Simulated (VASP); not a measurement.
KTaO₃ (5 atoms in the cell), run with VASP.

INCAR
```
ENCUT = 520.000000
EDIFF = 1.00e-07
GGA = CA
PREC = Accurate
IBRION = -1
ISIF = 2
NBANDS = 27
NSW = 0
LASPH = .TRUE.
LCHARG = .FALSE.
LWAVE = .FALSE.
LREAL = .FALSE.
NELM = 65
ISMEAR = 0
SIGMA = 3.0
```

KPOINTS
```
KPOINTS created by Atomic Simulation Environment
0
Gamma
6 6 6
0 0 0
```

POSCAR
```
K  Ta O
 1.0000000000000000
     3.9901311115727016    0.0000000000000000    0.0000000000000000
     0.0000000000000000    3.9901311115727016    0.0000000000000000
     0.0000000000000000    0.0000000000000000    3.9901311115727016
 K   Ta  O
   1   1   3
Cartesian
 -0.0000000000000000 -0.0000000000000000 -0.0000000000000000
  1.9950655557863506  1.9950655557863506  1.9950655557863506
  1.9950655557863506  1.9950655557863506  0.0000000000000000
  1.9950655557863506 -0.0000000000000000  1.9950655557863506
  0.0000000000000000  1.9950655557863506  1.9950655557863506
```

**What does the convergence history look like?**

Converged, in 14 steps. The energy change comes down, with one marked jump up, by about 3 orders of magnitude, at step 6. The jump at step 6 comes where the charge density, held fixed for the first 5 steps, starts to be updated. The input holds a fault (smearing far too wide). The SCF closed all the same, which doesn't make the results meaningful for the real system.

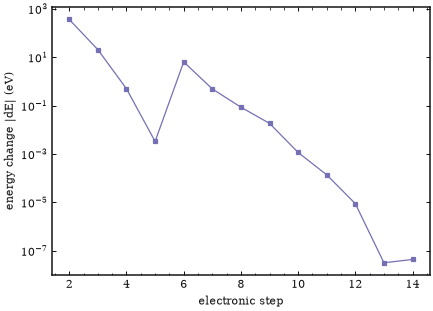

Electronic steps of a calculation: energy change |dE|.

The VASP run behind this (5 atoms in its input) took 13 s of wall time on one MPI rank of Intel Xeon 6975P-C. Launch command: `mpirun -np 1 vasp_std`. The host was shared, so the time is rough.
